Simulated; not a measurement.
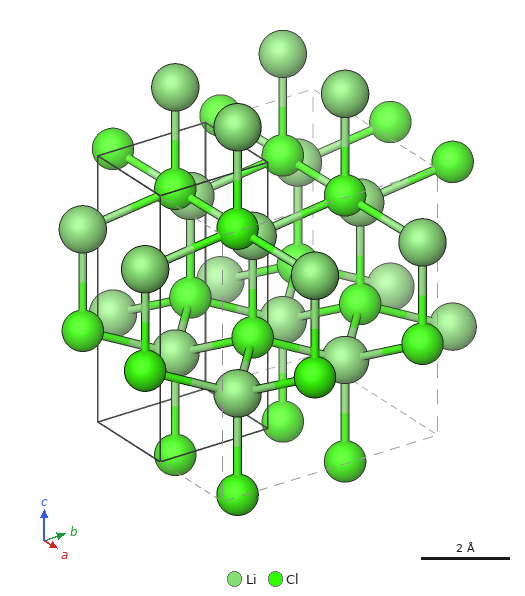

An orthographic ball-and-stick view of the structure, slightly off an axis. The solid frame is a single conventional unit cell within a 2×2×1 block. Periodic images bonded to atoms of the box are shown as well.

LiCl, space group P6_3mc (No. 186), a = 3.93 Å, b = 3.93 Å, c = 6.28 Å, α = 90.00°, β = 90.00°, γ = 120.00°.

Results below were computed with DFT PBE, scalar-relativistic, plane waves, PAW; the settings were a 420 eV plane-wave basis, a 6×6×4 mesh of k-points, Gaussian smearing of 0.02 eV, no spin polarisation.

What does the calculation say: metal or gapped?

Answer. An insulator at this level, with a gap of 5.93 eV, direct.

What is the computed pressure?

Answer. The computed pressure is 0.0 GPa, close to zero.

The structure was taken from a structure type filled with these elements by a generator (whether the compound takes this form wasn't checked). Earlier steps of the study may have refined or changed the cell and positions. It was the input of a calculation with the program.

Run time: the PBE single point behind this (4 atoms in its input) took 33 s (wall time) on one thread of Arm Neoverse V2, with a peak memory of 0.35 GiB. The host was shared, so the time is rough. The program was a development build.
